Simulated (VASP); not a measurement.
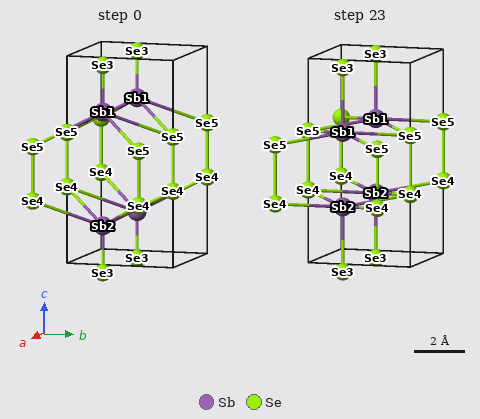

The structure of a crystal of Sb2Se3 (a generated structure, set up in P4/mmm) before (left) and after (right) a relaxation, at one scale.

The picture is a ball-and-stick view of the cell of the calculation, repeated 2 × 1 × 1 with one cell outlined, seen slightly off an axis.

The run lets cell and atoms move.

Method: VASP 6.6.1, Kohn-Sham DFT of a periodic cell, PBE, VASP PAW PBE potentials, recommended.

Input
```
PREC = Normal ; ENCUT = 520
EDIFF = 1E-4 ; ISMEAR = 0
SIGMA = 0.15 ; LREAL = False
LASPH = True ; NELM = 60
ALGO = Fast ; ISIF = 3
LWAVE = False ; LCHARG = False
GGA = PE ; IBRION = 2
NSW = 24 ; EDIFFG = -0.08
```

Launched with:
```bash
cat potpaw_PBE.64/Sb/POTCAR potpaw_PBE.64/Se/POTCAR > POTCAR
mpirun -np 1 vasp_std > vasp.out
```

Summarise the run.

After 23 geometry steps the energy has fallen by 2190 meV per atom. Largest force component: 24 eV/Å at the start, 0.072 eV/Å at the end. The pressure goes from 29.24 to −0.07 GPa. The largest moves relative to the cell, 0.76 Å, are those of Sb1 and Sb2. Sb1 goes along −c. By element the largest moves are Sb 0.76 Å, Se 0.11 Å. The volume changes by −8.4 %, with a = b 4.498 → 4.336 Å (−3.6 %), c 8.448 → 8.322 Å (−1.5 %). Near-neighbour distances that change, for instance: Sb1–Se3 1.906 → 2.642 Å, Sb1–Se5 3.403 → 3.082 Å, Se4–Se5 2.214 → 2.401 Å. The space group stays P4/mmm (No. 123).

Time and hardware: the PBE cell relaxation behind this (5 atoms in its input) took 2.9 min of wall time on one MPI rank of Intel Xeon Platinum 8488C (Sapphire Rapids). The host was shared with other jobs.
